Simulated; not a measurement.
**Tb₂Al₃Si₂: density, localisation and related maps**

```xyz
14
Lattice="10.1186 0.0000 0.0000 0.0000 4.0259 0.0000 -1.2348 0.0000 6.4646" Properties=species:S:1:pos:R:3 pbc="T T T"
Al    2.9282    0.0000    0.8695
Al    7.9875    2.0130    0.8695
Al    0.8963    2.0130    5.5951
Al    5.9556    0.0000    5.5951
Si    0.1549    0.0000    4.1315
Si    5.2142    2.0130    4.1315
Si    3.6696    2.0130    2.3331
Si    8.7289    0.0000    2.3331
Al    0.0000    0.0000    0.0000
Al    5.0593    2.0130    0.0000
Tb    0.8108    2.0130    2.0855
Tb    5.8701    0.0000    2.0855
Tb    3.0136    0.0000    4.3791
Tb    8.0729    2.0130    4.3791
```

Space group C2/m; built by placing these elements on a known structure type; the SCF solution may not be the lowest one; Hubbard U of 4.83 eV on Tb f only; site moments Tb: +6.1 μB (×2) and −6.1 μB (×2) in one cell of 14 atoms (antiferromagnetic in this solution, which needn't be the ground state, with every nearest magnetic neighbour opposed); spin-polarised.

Theory: DFT, PAW plane waves, PBE+U.

In a PAW calculation such maps are meaningful between the atoms, not at the nuclei.

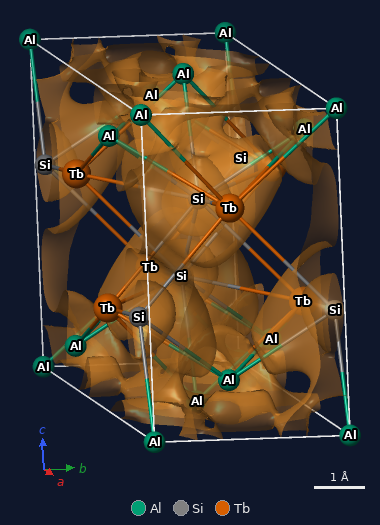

Figure 1. Isosurface of the ELF at 0.6 (orange), seen slightly off an axis. Core shells are left out. Sticks mark near contacts.

> Describe the localisation domains.

The ELF exceeds this value in one network that runs through the whole crystal, counted in one cell of 14 atoms. Any copies at cell faces, edges or corners count once. Profiles from the grid: Si–Si (2.37 Å): the ELF peaks at about 0.80 between the atoms. Al–Si (2.60 Å): the ELF peaks at about 0.80 between the atoms.

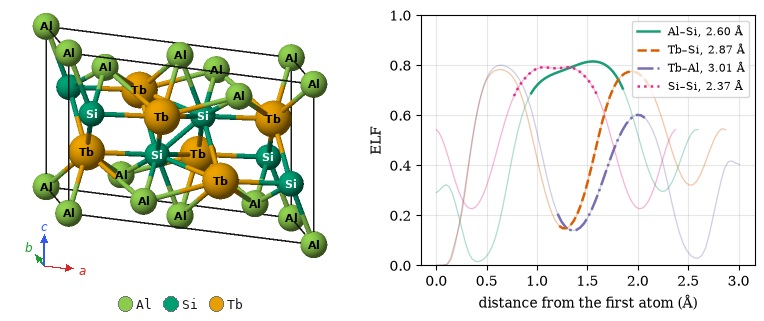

Figure 2. Electron localisation function along straight lines between neighbouring atoms. Thin, pale parts lie inside the atomic spheres. The structure is drawn too.

> Compare the contacts.

Tb–Si (2.87 Å): the ELF peaks at about 0.80 in the valence shell of Si, 0.9 Å from its nucleus, and is about 0.25 at the midpoint.
Tb–Al (3.01 Å): the ELF peaks at about 0.60 in the valence shell of Al, 1.0 Å from its nucleus, and drops to about 0.15 between the two atoms.

> What Bader charges does the calculation give?

Electrons move from Tb towards Si. Bader charges: Al +0.18 to +0.36, Si −1.65 and Tb +1.19 e.

The run behind this (7 atoms in its input) needed 9.4 min of wall time on one thread (processor not recorded). The program was a development build.
